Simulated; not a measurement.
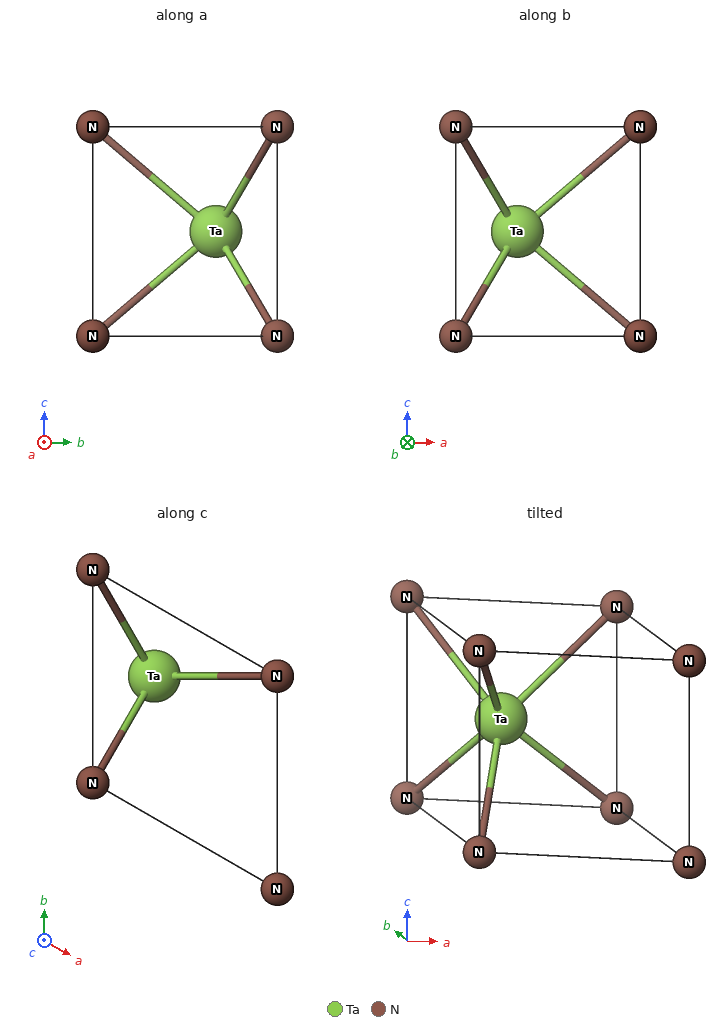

View along the a axis, along the b axis, along the c axis and slightly off an axis, drawn as a ball-and-stick model. Atoms at the boundary of the conventional unit cell (the box) are drawn once for each face, edge or corner they touch.

Lattice parameters: a = 2.9502 Å, b = 2.9502 Å, c = 2.8978 Å, α = 90.000°, β = 90.000°, γ = 120.000°.

Give the structure in the form of a CIF with its space group and independent sites.

Answer.
```cif
data_structure
_symmetry_space_group_name_H-M 'P -6 m 2'
_symmetry_Int_Tables_number 187
_cell_length_a 2.9502
_cell_length_b 2.9502
_cell_length_c 2.8978
_cell_angle_alpha 90.000
_cell_angle_beta 90.000
_cell_angle_gamma 120.000
_cell_volume 21.84
loop_
_atom_site_label
_atom_site_type_symbol
_atom_site_symmetry_multiplicity
_atom_site_Wyckoff_symbol
_atom_site_fract_x
_atom_site_fract_y
_atom_site_fract_z
_atom_site_occupancy
Ta1 Ta 1 d 0.3333 0.6667 0.5000 1
N1 N 1 a 0.0000 0.0000 0.0000 1
```

The initial geometry was a structure based on an entry of the Crystallography Open Database. Earlier steps of the study may have refined or changed the cell and positions. An electronic-structure calculation with the program was run on it.

Timing: the PBE single point behind this (8 atoms in its input) needed 4.8 s of wall time on one thread of Intel Xeon 6975P-C (Granite Rapids), with a peak memory of 0.48 GiB. The command was `dft run input.yaml --threads 1 --pin off --max-ram 2048MiB --backend cpu --events-out ev --progress --plain --runs-dir out`. The host was shared, so the time is rough. The program was a development build.
